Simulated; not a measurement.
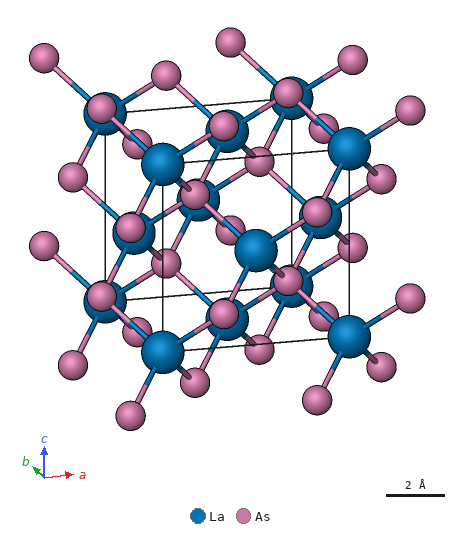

The starting point is crystalline LaAs (built on the zincblende type). A ball-and-stick model of the conventional cell (4 times the calculation's cell), seen slightly off an axis. Lengths and directions refer to the drawn axes.

Method: DFT PBE, scalar-relativistic, plane waves, PAW. Set-up: plane-wave cutoff 420 eV; k-point mesh 10 × 10 × 10; occupations gaussian; smearing width 0.05 eV; no spin polarisation.

Now this is done to it. The cell is strained by +2.9 % along a and −0.1 % across it (volume +2.8 %), the atoms keeping their fractional coordinates. No relaxation follows.

Q: What is the effect?

A: Some distances before and after: As–La 2.950 → 2.978 Å. The space group (tolerance 0.01 Å) goes from F-43m (No. 216) to I-4m2 (No. 119). It costs 4.9 meV per atom. The pressure goes from −0.1 to −1.2 GPa. The principal stresses (compression positive) are −1.3 GPa along a and −1.1 GPa across it. All forces vanish by symmetry. The gap on the k-mesh: 1.46 eV before, 1.42 eV after.

The changed structure in the same view:

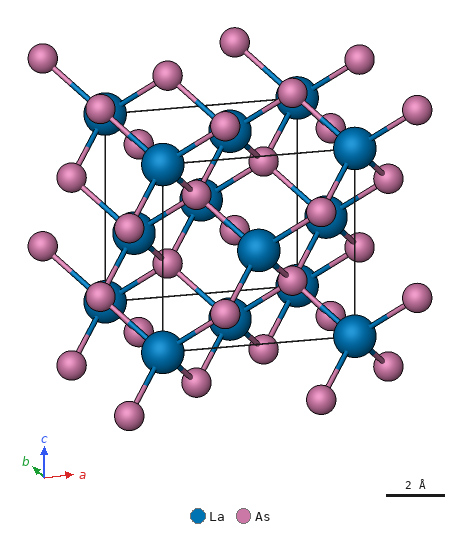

Time and hardware: of two timed runs behind this (PBE single point; inputs of 2 atoms), the shorter needed 3.5 s of wall time and the longer 6.5 s, on 2 threads of Arm Neoverse V2. Launch command: `dft run input.yaml --threads 2 --pin off --max-ram 2662MiB --backend cpu --events-out ev --progress --plain --runs-dir out`. The hosts were shared, and the program was a development build.
